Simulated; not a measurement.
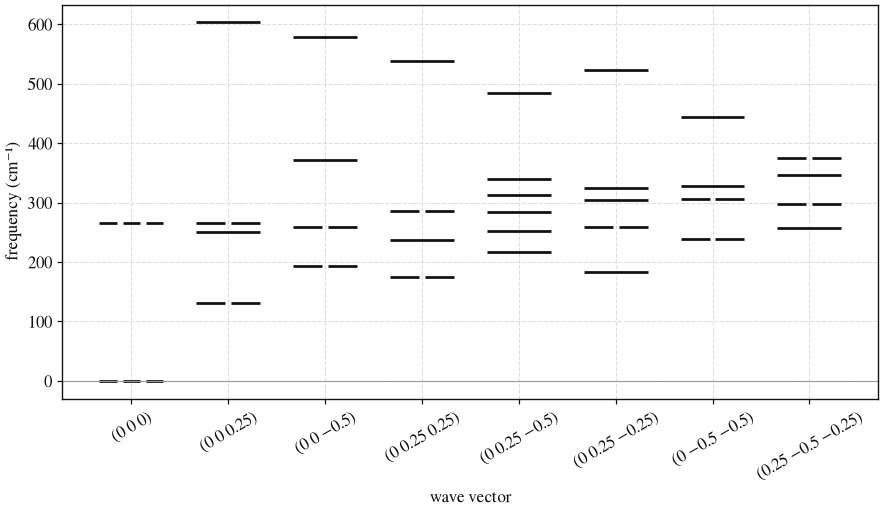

Plotted: phonon frequencies at several wave vectors (in fractions of the reciprocal vectors of the given cell). Imaginary frequencies are drawn as negative.

How it was computed, with an electronic-structure code: harmonic phonon frequencies at the irreducible points of a q mesh with atoms at rest in the given cell, q in fractions of the reciprocal cell vectors, no long-range term at q = 0, imaginary frequencies are negative, the first points where there are many; plane waves with PAW datasets. Level: PBE, no spin polarisation.

### For which of these solids was it computed?
A. Ge, P6_3/mmc (No. 194), 23.9 Å³/atom
B. LiF, Fm-3m (No. 225), 8.4 Å³/atom
C. LiAlH₄, P3_221 (No. 154), 14.0 Å³/atom

B, LiF: modes from 0.0 to 603.1 cm⁻¹. The others give: Ge, modes from 0.0 to 279.6 cm⁻¹; LiAlH₄, modes from 0.0 to 1865.6 cm⁻¹.

For Ge, limits of the calculation: a crossing between the sampled k points may be missed.

Cost: 3 timed runs behind this (PBE phonon) took 2 to 28 min of wall time each, on 1 to 4 threads of various AMD EPYC and Arm Neoverse processors. The hosts were shared with other jobs. The program was a development build.
